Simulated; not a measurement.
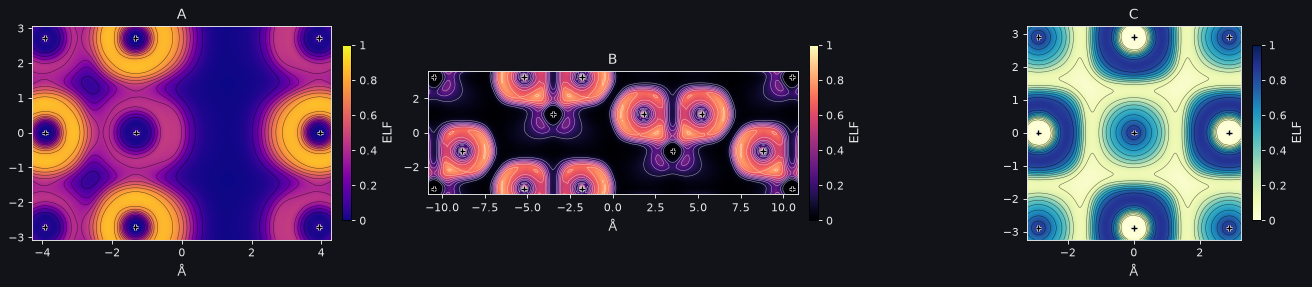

The ELF of 3 systems, each on a plane through atoms (crosses mark nuclei in the plane).

Theory: DFT, PBE, plane waves, PAW.

System 1: GeS, the (100) plane of the conventional cell. Space group Cmcm; started from the h-MgO (five-fold) prototype, which need not be the ambient phase; changed on purpose from its base cell (uniaxial x strain +2.0%).

```
Ge S
1.0
     4.64260    0.00000    0.00000
     0.00000    7.88122    0.00000
     0.00000    0.00000    5.43866
Ge S
4 4
Direct
  0.00000 0.33354 0.25000
  0.50000 0.83354 0.25000
  0.50000 0.16646 0.75000
  0.00000 0.66646 0.75000
  0.50000 0.16461 0.25000
  0.00000 0.66461 0.25000
  0.00000 0.33539 0.75000
  0.50000 0.83539 0.75000
```

System 2: AgBr, the (010) plane of the conventional cell. Space group Fm-3m; started from the rocksalt prototype, which need not be the ambient phase.

System 3: BeI₂, the (110) plane of the conventional cell. Space group R3m; started from the 3R (MoS2) bulk prototype, which need not be the ambient phase.

```xyz
9
Lattice="3.7847 0.0000 0.0000 -1.8924 3.2777 0.0000 0.0000 0.0000 21.0097" Properties=species:S:1:pos:R:3 pbc="T T T"
Be    0.0000    0.0000    0.0002
Be    1.8924    1.0926    7.0034
Be    0.0000    2.1851   14.0065
I     0.0000    2.1851    1.6972
I     0.0000    0.0000    8.7003
I     1.8924    1.0926   15.7037
I     0.0000    0.0000    5.3060
I     1.8924    1.0926   12.3091
I     0.0000    2.1851   19.3123
```

Which map belongs to which system?

Answer. Panel A is system 1, GeS: the plane holds Ge and S. Ge–S (2.61 Å): the ELF peaks at about 0.85 in the valence shell of S, 0.8 Å from its nucleus, and drops to about 0.40 between the two atoms. Panel B is system 3, BeI₂: the plane holds Be and I. Be–I (2.77 Å): the ELF peaks at about 0.80 between the atoms. Panel C is system 2, AgBr: the plane holds Ag and Br. Ag–Br (2.89 Å): the ELF is about 0.20 at the midpoint.

Run times: 3 timed runs behind this (PBE single point; inputs of 2 to 4 atoms) took 5.7 to 8 s of wall time each, on 2 to 4 threads (processor not recorded). Launch command of the longest: `dft run input.yaml --threads 4 --pin off --max-ram 3686MiB --backend cpu --events-out ev --progress --plain --runs-dir out`. The program was a development build.
